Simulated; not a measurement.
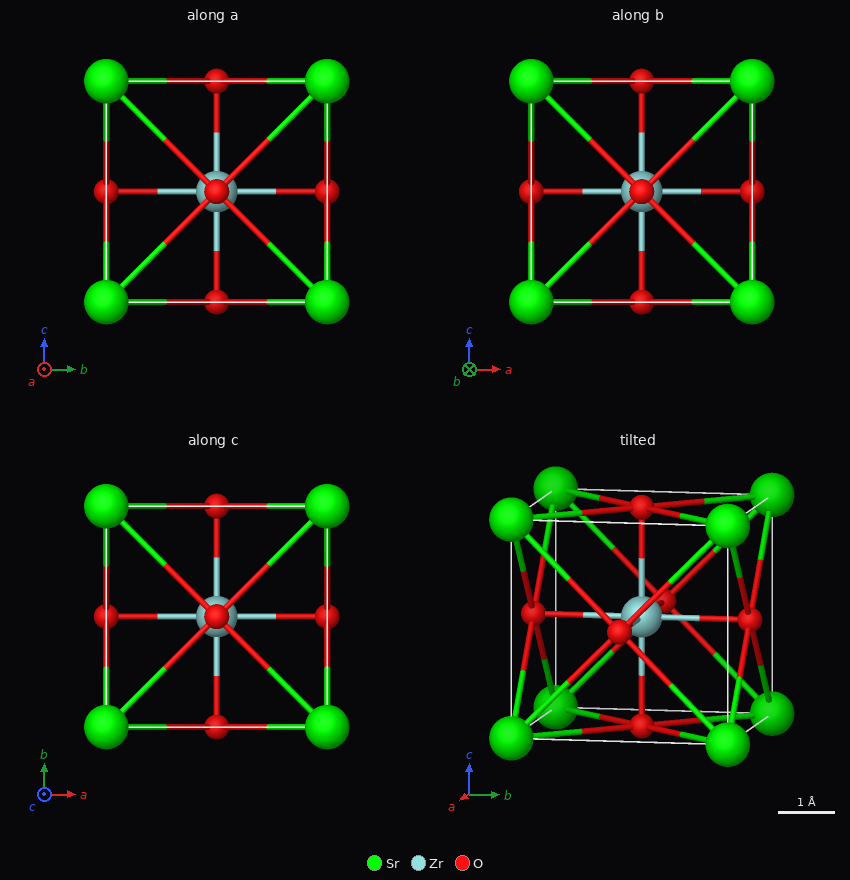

We look at a ball-and-stick model of the crystal along the a axis, along the b axis, along the c axis and slightly off an axis. One conventional unit cell is framed, with atoms on its boundary repeated.

Lattice parameters: a = 3.982 Å, b = 3.982 Å, c = 3.982 Å, α = 90.00°, β = 90.00°, γ = 90.00°.

Q: Reconstruct the structure as a table of Wyckoff sites.

A: Space group Pm-3m (No. 221).
```csv
atom,site,x,y,z
Sr,1a,0.0000,0.0000,0.0000
Zr,1b,0.5000,0.5000,0.5000
O,3c,0.5000,0.5000,0.0000
```

The structure comes from a structure type filled with these elements by a generator (whether the compound takes this form wasn't checked). The cell was then strained or its atoms displaced on purpose. A calculation with the program used it as input.

Time and hardware: the run behind this (5 atoms in its input) took 25 s on one NVIDIA H100 GPU, with 2 threads of AMD EPYC 7R13 (Zen 3). The host was shared with other jobs. The program was a development build.
